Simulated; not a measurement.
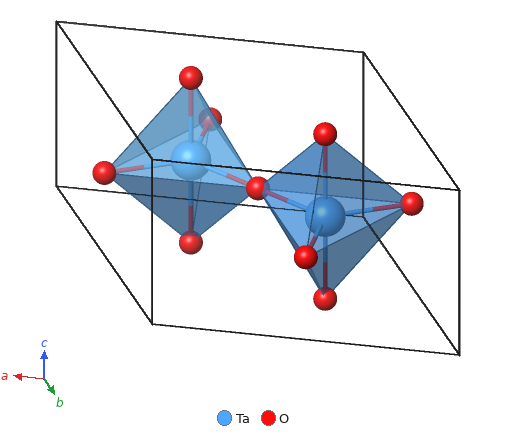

Crystal structure, polyhedral style, seen from a general direction. One conventional unit cell is framed, with atoms on its boundary repeated.

Ta2O5, space group P6/mmm (No. 191), a = 6.62 Å, b = 6.62 Å, c = 3.90 Å, α = 90.00°, β = 90.00°, γ = 120.00°.

All computed values are from the program, DFT PBE, scalar-relativistic, plane waves, PAW. Settings: a kinetic-energy cutoff of 420 eV, the zone sampled with 6×6×8 points, Gaussian smearing of 0.02 eV, no spin polarisation.

Classify it as metallic or gapped, with the value.

Answer. A semiconductor at this level, with a gap of 2.49 eV on the k-mesh (the true edges may lie between mesh points, so the gap can be somewhat smaller).

Its origin is a structure type filled with these elements by a generator (whether the compound takes this form wasn't checked). Earlier steps of the study may have refined or changed the cell and positions. It went into a calculation with the program.

Run time: the run behind this (7 atoms in its input, 2 SCF iterations) took 3.2 s (wall time) on 4 threads of Arm Neoverse V1, with a peak memory of 0.49 GiB. The host was shared, so the time is rough. The program was a development build.
